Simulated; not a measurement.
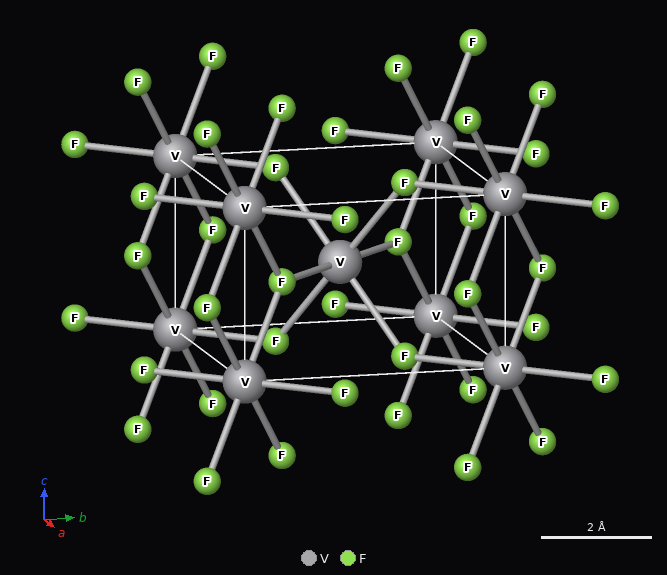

Shown here is a ball-and-stick view of the crystal, taken slightly off an axis. The frame is the simulation cell; atoms at its boundary are shown with their periodic copies. A few atoms beyond the faces are included.

```yaml
crystal:
  lattice:
    - [4.93925, 0.00000, 0.00000]
    - [0.00000, 4.93925, 0.00000]
    - [0.00000, 0.00000, 3.24683]
  atoms:
    - { symbol: V, position: [0.00000, 0.00000, 0.00000] }
    - { symbol: V, position: [0.50000, 0.50000, 0.50000] }
    - { symbol: F, position: [0.30400, 0.30400, 0.00000] }
    - { symbol: F, position: [0.69600, 0.69600, 0.00000] }
    - { symbol: F, position: [0.80400, 0.19600, 0.50000] }
    - { symbol: F, position: [0.19600, 0.80400, 0.50000] }
```

The numbers come from DFT, PAW plane waves, PBEsol+U, using wavefunction cutoff 420 eV, 5×5×7 k-mesh, Gaussian smearing of 0.083 eV, U_eff = 5.15 eV on V d, collinear spins. The state is ferromagnetic.

### What does a Bader analysis give?

V +1.64 e; F -0.82 e. The transfer is large, as in an ionic solid.

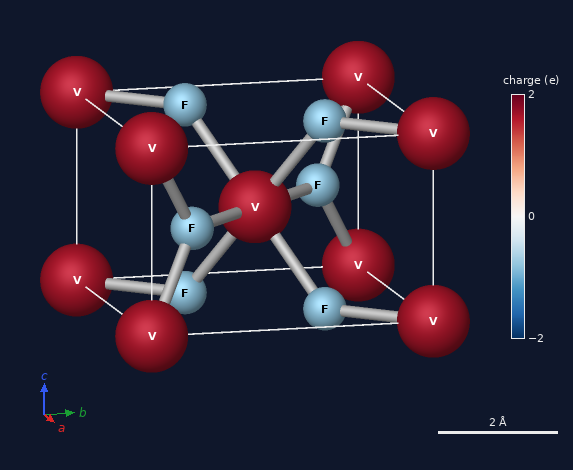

The atoms coloured by those charges.

The structure is a generated cell, made by putting these elements into a known structure type (the compound may or may not exist in this form); no relaxation was done. It was the input of a calculation with the program.

The run behind this (6 atoms in its input) took 62 s of wall time on one thread (processor not recorded). The program was a development build.
